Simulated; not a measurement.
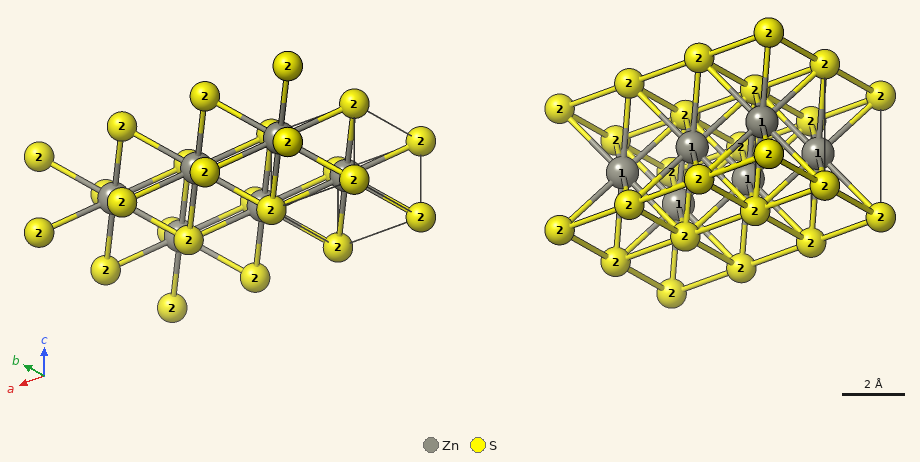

Two geometries of a crystal of ZnS (a generated structure, set up in P4/mmm) (coarse preliminary run), drawn at one scale. One is the start of a relaxation, the other its converged end. The picture is a ball-and-stick view of the cell of the calculation, repeated 3 × 2 × 1 with one cell outlined, seen from a free direction.

The calculation used DFT PBE, scalar-relativistic, plane waves, PAW. Set-up: plane-wave cutoff 420 eV; k-point mesh 6 × 6 × 4; occupations gaussian; smearing width 0.1 eV; no spin polarisation; cell and atoms relaxed; force threshold 0.04 eV/Å; at most 70 steps.

### Which of the two is the end point?

The left one is the relaxed one. No atom moves by more than 0.005 Å relative to the cell. The drawn cell changes as follows: a = b 2.891 → 3.436 Å (+18.8 %), c 4.403 → 2.754 Å (−37.5 %); the volume changes by −11.7 %. Some distances before and after: S2–S2 4.403 → 2.754 Å, S2–S2 (another image) 2.891 → 3.436 Å, Zn1–S2 3.004 → 2.793 Å. The space group stays P4/mmm (No. 123). Over 14 accepted moves (18 points after the start) the energy falls by 0.878 eV per cell of the calculation. All forces vanish by symmetry, so only the cell relaxes. The pressure goes from −4.57 to 0.04 GPa. The line search rejected the trial steps at points 10, 16 of the run, counted from 0. At 2 points the geometry stayed and the basis and grid were re-selected for the new cell (energy shift of 19.0 meV per cell of the calculation at most each time).

Cost: the PBE cell relaxation behind this (2 atoms in its input) took 24 s of wall time on one thread of Arm Neoverse V1, with a peak memory of 0.29 GiB. Command: `dft run input.yaml --threads 1 --pin off --max-ram 2560MiB --backend cpu --events-out ev --progress --plain --runs-dir out`. The host was shared, and the program was a development build.
